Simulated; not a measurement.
**Density-of-states calculation of EuCo2As2 (part 1 of 4)**

The run: density-of-states calculation of EuCo2As2 (disordered cell, 15 atoms in the cell). Method and program: DFT PBEsol, scalar-relativistic, plane waves, PAW, spin-polarised.

It belongs to a series of runs on one base structure; here: the glass on a finer mesh. Figures and captions count atoms from 1; the log counts them from 0 in places.

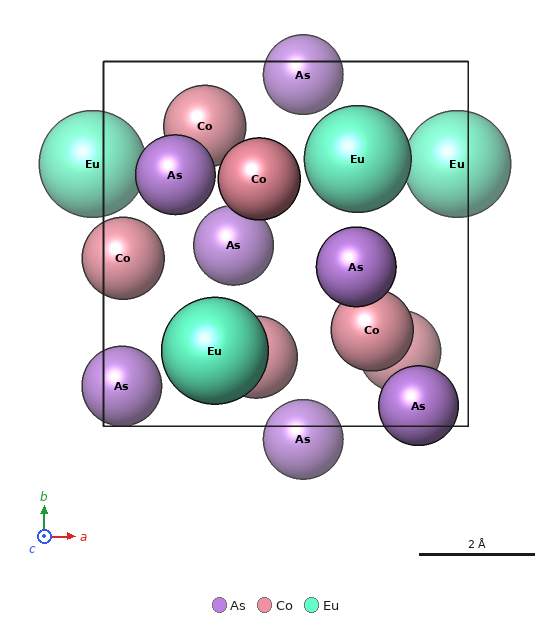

*The structure as given in the input (spheres-only view of the cell of the calculation, along the c axis). An atom can appear more than once, as a periodic image.*

### The input
```yaml
crystal:
  lattice:
    - [6.3618342423, 0.0, 0.0]
    - [0.0, 6.3618342423, 0.0]
    - [0.0, 0.0, 6.3618342423]
  atoms:
    - { symbol: As, position: [0.3564444377, 0.4963227688, 0.222413436] }
    - { symbol: As, position: [0.1968646921, 0.6896757953, 0.6644761984] }
    - { symbol: As, position: [0.8635616076, 0.0566117487, 0.780249994] }
    - { symbol: As, position: [0.0500806681, 0.1103459082, 0.3590708044] }
    - { symbol: As, position: [0.5474186866, 0.9642327949, 0.1104827233] }
    - { symbol: As, position: [0.6928058902, 0.4371319411, 0.8486246514] }
    - { symbol: Co, position: [0.4186545221, 0.1897634746, 0.3496270581], spin: -0.23 }
    - { symbol: Co, position: [0.4268214119, 0.6781653896, 0.9381110495] }
    - { symbol: Co, position: [0.0538041541, 0.460647917, 0.4064132541], spin: -0.45 }
    - { symbol: Co, position: [0.2775959538, 0.8222237596, 0.3474187961] }
    - { symbol: Co, position: [0.736604017, 0.2641361751, 0.5191342988], spin: -0.78 }
    - { symbol: Co, position: [0.8119692198, 0.2054768385, 0.111456835] }
    - { symbol: Eu, position: [0.3054377141, 0.2070586493, 0.8008355064], spin: 7.25 }
    - { symbol: Eu, position: [0.9700535375, 0.7192031443, 0.0567815047], spin: 7.15 }
    - { symbol: Eu, position: [0.6969370762, 0.7328538067, 0.4933708622], spin: 7.25 }
basis:
  ecutwfc: 420
kpoints:
  mp_grid: { grid: [2, 2, 2] }
hamiltonian:
  xc: pbesol
scf:
  occupations: { method: gaussian, width: 0.05 }
  lower_state_search: "off"
  n_extra_bands: 105
output:
  forces: true
  stress: true
  eigenvalues: true
  populations: true
  hubbard: { sites: [{ species: Eu, l: f }] }
  dos: { projected: true, de: 0.05 }
  bader: true
  write_density: true
  write_potential: true
  elf: true
  volumetric_format: npy
magnetization:
  spin_polarized: true
checkpoint:
  read: start.run
  write: ck
  compress: false
  write_wavefunctions: false
  write_every: 100000
```

Machine: 8 threads of Arm Neoverse V1, 24 GiB of memory available, shared host.

Launched with:
```bash
dft run input.yaml --threads 8 --pin off --max-ram 14336MiB --backend cpu --events-out ev --progress --plain --runs-dir out
```

### Output
```
Warning: checkpoint.read: spin seed differs: saved f42f78d996b2…, current b0b57b12bf9f…; the loaded state replaces the seed-built initial guess (but the starting_ns of a DFT+U solve that opens without the state's occupation matrices), so the run may converge into the producing seed's basin, or, where the symmetry group that follows from this deck's starting moments and starting_ns does not hold the saved magnetisation, lose that magnetisation at its first build. Where atoms have moved since the state was saved, this difference can also decide whether moments are moved with them. A self-consistent run of this deck without the state starts from its starting moments and, under a DFT+U term, its starting_ns
Eu: projections on atomic orbitals take those of the free atom [Kr 4d10] 4f7 5s2 5p6 5d0 6s2, of charge +0.00 (hamiltonian.pseudopotentials.projection_atoms); the dataset's partial waves leave at most 1.0e-3 of an orbital's norm unspanned inside its sphere
scf.n_extra_bands = 105 over 122 filled bands (N_el = 243.0): the run solves 227 bands
Engine: dft, aarch64-unknown-linux-gnu
Pseudopotentials: kind: paw
Pseudopotential: As, paw, valence charge 15, recommended cutoff 420 eV (normal), As.paw
Pseudopotential: Co, paw, valence charge 17, recommended cutoff 420 eV (normal), Co.paw
Pseudopotential: Eu, paw, valence charge 17, recommended cutoff 420 eV (normal), Eu.paw
Functional definition: PBEsol
  exchange = pbesol_x
  correlation = pbesol_c
Crystal: 15 atoms, lattice volume = 257.482 Å³
Basis set: ecut = 420 eV, 5041 PW (Γ), exchange–correlation on 90×90×90 points (8 copies of the dense FFT grid, shifted against one another)
Bands: 227, of which v1, the nominal top of the filled ones, is band 122 counted from 1 (121 counted from 0)
Symmetry: 1 space group operations
Space group: P1 (ITA 1), of the structure as read, at distance tolerance 6.4e-5 Å
Magnetic group: BNS 1.1 (UNI 1), of the structure as read, at distance tolerance 6.4e-5 Å
k-points: 8
Non-local potential: As, projectors of the file, l = 0: 2, l = 1: 2, l = 2: 3, l = 3: 1
Non-local potential: Co, projectors of the file, l = 0: 3, l = 1: 2, l = 2: 3, l = 3: 1
Non-local potential: Eu, projectors of the file, l = 0: 3, l = 1: 2, l = 2: 2, l = 3: 3
PAW form: soft (Blöchl's): semilocal exchange-correlation on the pseudo side does not see the compensation charge
PAW frozen core: As, regenerated for the run's functional, and the local potential with it (the file was generated under x = pbe(κ = 0.804, μ = 0.2195149727645171), c = pbe(β = 0.06672455060314922))
PAW frozen core: Co, regenerated for the run's functional, and the local potential with it (the file was generated under x = pbe(κ = 0.804, μ = 0.2195149727645171), c = pbe(β = 0.06672455060314922))
PAW frozen core: Eu, regenerated for the run's functional, and the local potential with it (the file was generated under x = pbe(κ = 0.804, μ = 0.2195149727645171), c = pbe(β = 0.06672455060314922))
PAW one-centre angular grid: As, 590 points (default); XC on 64 Gauss nodes
PAW one-centre angular grid: Co, 590 points (default); XC on 64 Gauss nodes
PAW one-centre angular grid: Eu, 590 points (default); XC on 64 Gauss nodes
Initial density: read from a saved state, or passed on in memory by an earlier SCF of this step, an earlier step, the calling program or the single point that the run made first
Stability of the state it starts from, as read at its close in the collinear treatment: not read negative (Ritz values of 1 − χ₀K, real part plus size of imaginary part, from 0.28 to 0.36, by its mixing steps under no symmetry); its run was given moments
Starting moments: Σ|m| = 23.11 μB on 6 of 15 sites; this step starts from the density that it was given
Initial wavefunctions: pseudopotential atomic-orbital guess
Functional: x = pbesol(κ = 0.804, μ = 0.12345679012345678), c = pbesol(β = 0.046)
iter 1 solved again at ethr=8.12e-4 eV; its pass at ethr=3.10e-3 eV (dr2=1.97e0 eV) is discarded
```

Run time: the PBEsol single point behind this (15 atoms in its input) took 60 s (wall time) on 8 threads of Arm Neoverse V1. The machine was shared, and the program was a development build.
